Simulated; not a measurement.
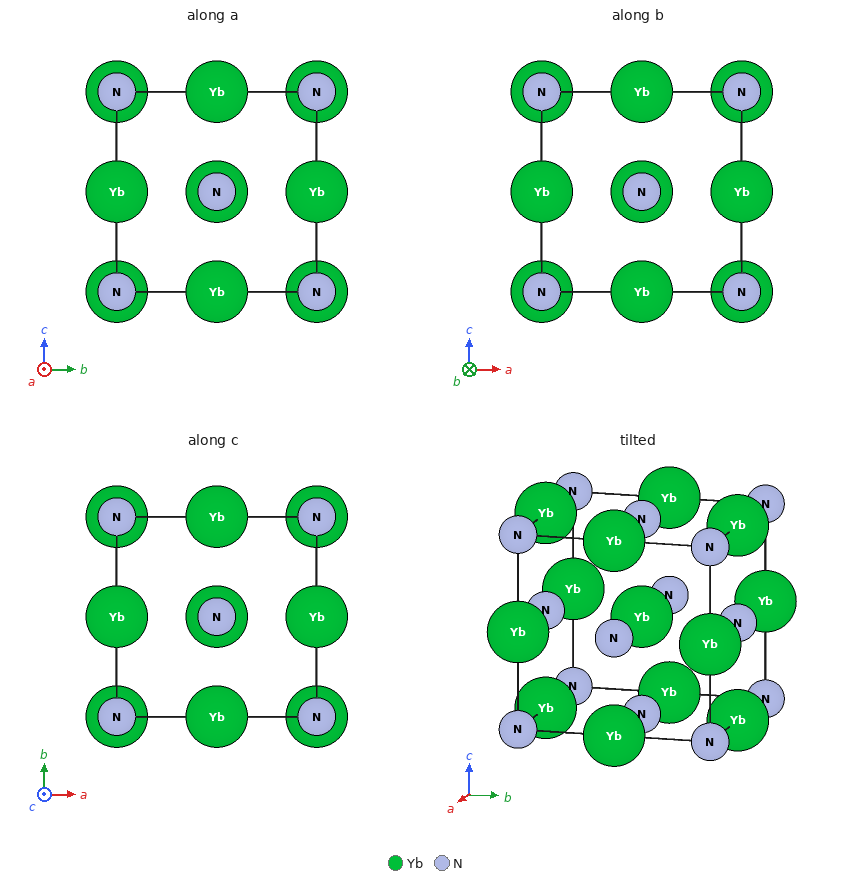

Structure drawing (spheres-only), viewed along the a axis, along the b axis, along the c axis and slightly off an axis. The lines enclose the conventional unit cell; boundary atoms appear with their images.

Lattice parameters: a = 4.954 Å, b = 4.954 Å, c = 4.954 Å, α = 90.00°, β = 90.00°, γ = 90.00°. Put a along x and b in the xy plane.

Transcribe the picture into a POSCAR file.

Answer.
```
Yb N
1.0
     4.954    0.000    0.000
     0.000    4.954    0.000
     0.000    0.000    4.954
Yb N
4 4
Direct
  0.5000 0.0000 0.0000
  0.5000 0.5000 0.5000
  0.0000 0.0000 0.5000
  0.0000 0.5000 0.0000
  0.0000 0.0000 0.0000
  0.0000 0.5000 0.5000
  0.5000 0.0000 0.5000
  0.5000 0.5000 0.0000
```

The model was built from a structure type known for this compound. The cell was then strained or its atoms displaced on purpose. A calculation with the program used it as input.

At this level of theory the cell isn't at rest (stretched, at -11 GPa), so its distances can differ from those at equilibrium, the more so the softer the solid.

Time and hardware: the PBE single point behind this (2 atoms in its input) took 5.7 s on 2 threads of Arm Neoverse V2, with a peak memory of 0.4 GiB. Command: `dft run input.yaml --threads 2 --pin off --max-ram 2662MiB --backend cpu --events-out ev --progress --plain --runs-dir out`. The host was shared, and the program was a development build.
